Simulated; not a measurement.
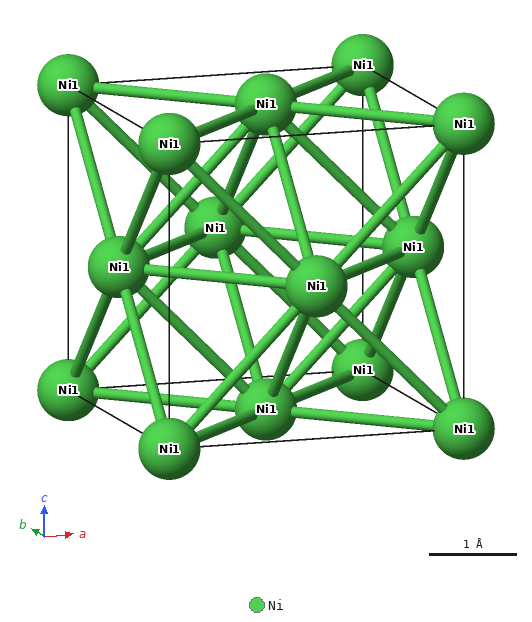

Figure 1. The structure (ball-and-stick view of the cell 4 times as large as that of the calculation, set on its symmetry axes, seen slightly off an axis; atoms are numbered from 1 in the order of the input).

# What a change does: single-point calculation on Ni

System: Ni (Fm-3m, 1 atom in the cell).
Method of run 1: DFT with PBE, PAW plane waves, no spin polarisation.

The structure is a generated one, with these elements put on the sites of a known structure type; it need not be a known phase. Text and figures count atoms from 1; the logs count them from 0 in places.

### The input, run 1
```yaml
crystal:
  lattice:
    - [0.0, 1.793832, 1.793832]
    - [1.793832, 0.0, 1.793832]
    - [1.793832, 1.793832, 0.0]
  atoms:
    - { symbol: Ni, position: [0.0, 0.0, 0.0] }
  symmetry: { tolerance: 0.0003 }
kpoints:
  mp_grid: { grid: [8, 8, 8], shift: [0, 0, 0] }
magnetization:
  spin_polarized: false
scf:
  occupations: { method: cold, width: 0.041 }
hamiltonian:
  pseudopotentials: { kind: paw }
  xc: pbe
basis:
  ecutwfc: 420
output:
  forces: true
  stress: true
  eigenvalues: true
  write_density: true
  write_potential: true
  elf: true
  volumetric_format: npy
```

Command:
```bash
dft run input.yaml --threads 1 --pin off --max-ram 2560MiB --backend cpu --events-out ev --progress --plain --runs-dir out
```

Hardware: 1 thread of Intel Xeon (Granite Rapids), 64 GiB of memory available, shared host.

### Output, shortened to warnings, some set-up lines, iterations and results (run 1)
```
Basis set: ecut = 420 eV, 229 PW (Γ), exchange–correlation on 36×36×36 points (8 copies of the dense FFT grid, shifted against one another)
Symmetry: 48 space group operations
k-points: 29 of 512
Initial density: superposition of atomic densities (neutral atoms: chi_scale 0, normalization atom), corrected by the library's trained network
[...]
SCF iter   1: F=—  HF=-5839.606870 eV  |F-HF|=—  |Δ(HF+E_count)|=         —  Δρ=6.32e-3  dr2=2.53e-3  ethr=1.77e-3  ⟨swp⟩=5.9  Hψ=2035  notcnv=0
SCF iter   2: F=—  HF=-5839.606488 eV  |F-HF|=—  |Δ(HF+E_count)|=   3.82e-4  S|Δr|=    0.00e0  Δρ=1.22e-3  dr2=7.94e-5  ethr=1.40e-5  ⟨swp⟩=1.1  Hψ=619  notcnv=0
SCF iter   3: F=—  HF=-5839.606497 eV  |F-HF|=—  |Δ(HF+E_count)|=   9.17e-6  S|Δr|=    0.00e0  Δρ=2.47e-4  dr2=1.65e-6  ethr=4.41e-7  ⟨swp⟩=1.7  Hψ=445  notcnv=0
SCF iter   4: F=—  HF=-5839.606501 eV  |F-HF|=—  |Δ(HF+E_count)|=   3.74e-6  S|Δr|=    0.00e0  Δρ=5.88e-5  dr2=2.12e-7  ethr=5.56e-10  ⟨swp⟩=9.6  Hψ=2916  notcnv=0
SCF iter   5: F=-5839.606501 eV  HF=-5839.606501 eV  |F-HF|=8.67e-9  |Δ(HF+E_count)|=   1.31e-8  S|Δr|=    0.00e0  Δρ=1.11e-5  dr2=7.61e-9  ethr=5.56e-10  ⟨swp⟩=8.2  Hψ=2236  …
SCF 1 converged in 5 iterations: F = -5839.606501 eV  dr2 = 7.61e-9
SCF converged after 5 iterations
Stability not checked: this state was not tested for a lower state beside it, because cold or Methfessel-Paxton smearing, or corrected tetrahedra, fill the levels in a way that the test cannot read (fill_not_monotonic; see scf.lower_state_search)
Free energy (F): -5839.606501 eV
Harris-Foulkes:  -5839.606501 eV  (|F-HF|=8.67e-9)
Internal energy: -5839.604942 eV  (E = F + TS)
E sigma→0 (E₀):  -5839.605982 eV
Entropy (-TS):   -0.001559 eV (-1.559 meV/atom)
Fermi energy:    16.659619 eV
--- Per-component energies (eV) ---
  E_band       = -305.374737
  E_kinetic    = 281.146022
  E_local      = -3534.975802  (includes V_loc(G=0)·N_el)
  E_nonlocal   = 636.329524
  E_hartree    = 1473.545097
  E_xc         = -84.189070
  E_vxc        = -108.519355  (∫ρ·V_xc dr)
  E_paw        = -1630.328394  (= ΣΔE_a)
  E_vpaw       = -526.439066  (= ΣTr[D̂ρ^β])
  E_aug_tail   = 0.000509  (compensation charges beyond the density's cutoff)
  E_ewald      = -2981.132828
  E_smearing   = -0.001559  (= −TS)
  E_closure    = 0.000000  (closes the sum)
  Σ components = -5839.606501   (vs F -5839.606501, Δ=0.00e0)
--- Forces (eV/Å), atoms counted from 1 ---
  atom   1  Ni    -0.00000000     0.00000000     0.00000000
  max |Σ_I F_I| component: 1.07e-31 eV/Å
--- Stress (GPa, compression-positive) ---
      -11.093562       0.000000       0.000000
       -0.000000     -11.093562       0.000000
       -0.000000       0.000000     -11.093562
  P = ⅓ Tr σ = -11.0936 GPa (-110.936 kbar)
```

The input of run 2 differs as follows (lines with − go, lines with + come):
```diff
+  mixing: { preconditioner: local_kerker }
-  xc: pbe
+  xc: revpbe
-  write_density: true
-  write_potential: true
-  elf: true
-  volumetric_format: npy
```

Predict how the results change.

The total energies belong to different methods, so their difference says nothing on which is more stable or more accurate. The pressure goes from −11.09 to −7.42 GPa. The functional changes from PBE to revPBE. Along LDA, PBEsol, PBE and RPBE the binding weakens and the preferred volume grows, so the same cell is under more pressure with the later ones. The SCF takes 6 iterations against 5.

### Output, shortened to warnings, some set-up lines, iterations and results (run 2)
```
Basis set: ecut = 420 eV, 229 PW (Γ), exchange–correlation on 36×36×36 points (8 copies of the dense FFT grid, shifted against one another)
Symmetry: 48 space group operations
k-points: 29 of 512
Initial density: superposition of atomic densities (neutral atoms: chi_scale 0, normalization atom), corrected by the library's trained network
[...]
SCF iter   1: F=—  HF=-5843.190928 eV  |F-HF|=—  |Δ(HF+E_count)|=         —  Δρ=4.37e-3  dr2=7.22e-4  ethr=1.77e-3  ⟨swp⟩=5.9  Hψ=2027  notcnv=0
SCF iter   2: F=—  HF=-5843.191055 eV  |F-HF|=—  |Δ(HF+E_count)|=   1.26e-4  S|Δr|=    0.00e0  Δρ=4.55e-3  dr2=1.39e-3  ethr=4.01e-6  ⟨swp⟩=2.1  Hψ=947  notcnv=0
SCF iter   3: F=—  HF=-5843.190877 eV  |F-HF|=—  |Δ(HF+E_count)|=   1.78e-4  S|Δr|=    0.00e0  Δρ=1.11e-3  dr2=3.33e-5  ethr=4.01e-6  ⟨swp⟩=2.1  Hψ=527  notcnv=0
SCF iter   4: F=—  HF=-5843.190891 eV  |F-HF|=—  |Δ(HF+E_count)|=   1.37e-5  S|Δr|=    0.00e0  Δρ=5.50e-4  dr2=1.54e-5  ethr=1.85e-7  ⟨swp⟩=1.7  Hψ=415  notcnv=0
SCF iter   5: F=—  HF=-5843.190889 eV  |F-HF|=—  |Δ(HF+E_count)|=   1.56e-6  S|Δr|=    0.00e0  Δρ=6.28e-5  dr2=2.39e-7  ethr=8.57e-8  ⟨swp⟩=2.5  Hψ=520  notcnv=0
SCF iter   6: F=-5843.190889 eV  HF=-5843.190889 eV  |F-HF|=7.88e-8  |Δ(HF+E_count)|=   4.51e-9  S|Δr|=    0.00e0  Δρ=3.85e-5  dr2=9.44e-8  ethr=5.56e-10  ⟨swp⟩=4.9  Hψ=1575  …
SCF 1 converged in 6 iterations: F = -5843.190889 eV  dr2 = 9.44e-8
SCF converged after 6 iterations
Stability not checked: this state was not tested for a lower state beside it, because cold or Methfessel-Paxton smearing, or corrected tetrahedra, fill the levels in a way that the test cannot read (fill_not_monotonic; see scf.lower_state_search)
Free energy (F): -5843.190889 eV
Harris-Foulkes:  -5843.190889 eV  (|F-HF|=7.88e-8)
Internal energy: -5843.189334 eV  (E = F + TS)
E sigma→0 (E₀):  -5843.190371 eV
Entropy (-TS):   -0.001555 eV (-1.555 meV/atom)
Fermi energy:    16.763472 eV
--- Per-component energies (eV) ---
  E_band       = -303.998766
  E_kinetic    = 280.965449
  E_local      = -3535.411742  (includes V_loc(G=0)·N_el)
  E_nonlocal   = 636.326475
  E_hartree    = 1474.452617
  E_xc         = -84.189632
  E_vxc        = -108.423807  (∫ρ·V_xc dr)
  E_paw        = -1634.168720  (= ΣΔE_a)
  E_vpaw       = -526.384874  (= ΣTr[D̂ρ^β])
  E_aug_tail   = 0.000529  (compensation charges beyond the density's cutoff)
  E_ewald      = -2981.132828
  E_core_change = -0.031482  (= ΣΔE_core)
  E_smearing   = -0.001555  (= −TS)
  E_closure    = -0.000000  (closes the sum)
  Σ components = -5843.190889   (vs F -5843.190889, Δ=0.00e0)
--- Forces (eV/Å), atoms counted from 1 ---
  atom   1  Ni     0.00000000     0.00000000    -0.00000000
  max |Σ_I F_I| component: 8.22e-33 eV/Å
--- Stress (GPa, compression-positive) ---
       -7.424420       0.000000      -0.000000
        0.000000      -7.424420       0.000000
        0.000000      -0.000000      -7.424420
  P = ⅓ Tr σ = -7.4244 GPa (-74.244 kbar)
```

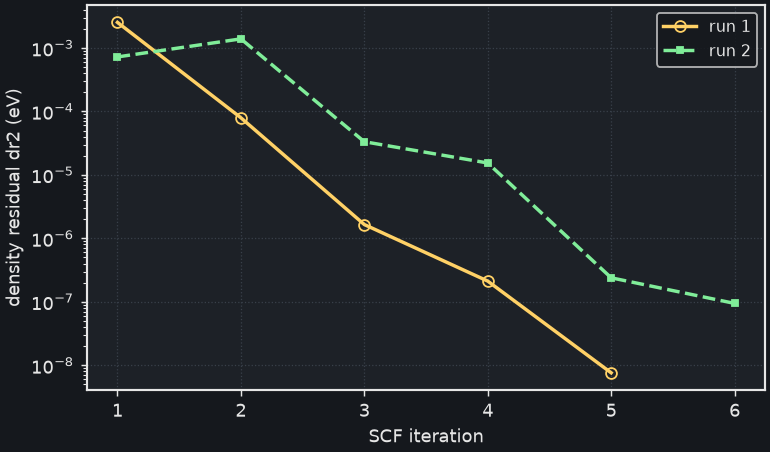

Figure 2. Convergence of the two runs: density residual dr2 against the SCF iteration. Run 1 takes 5 iterations in all, and run 2 takes 6.

### The two runs side by side

| quantity | run 1 | run 2 |
| --- | --- | --- |
| outcome | converged | converged |
| free energy per atom (eV) | −5839.6065 | −5843.1909 |
| energy per atom, smearing taken to zero (eV) | −5839.6060 | −5843.1904 |
| pressure (GPa) | −11.09 | −7.42 |
| largest force (eV/Å) | 0.000 | 0.000 |
| SCF iterations | 5 | 6 |
| irreducible k-points | 29 | 29 |
| plane waves at Γ | 229 | 229 |

For both runs: The run has no spin polarisation, so a magnetic state may lie lower. For run 1: The cell is under a tension of 11.1 GPa at this level, so it is not at its volume of zero pressure. For run 2: The cell is under a tension of 7.4 GPa at this level, so it is not at its volume of zero pressure.

Timing: of two timed runs behind this, the shorter took 0.36 s of wall time and the longer 0.42 s, on one thread of Intel Xeon 6975P-C (Granite Rapids). The machines were shared, so the times are rough. The program was a development build.
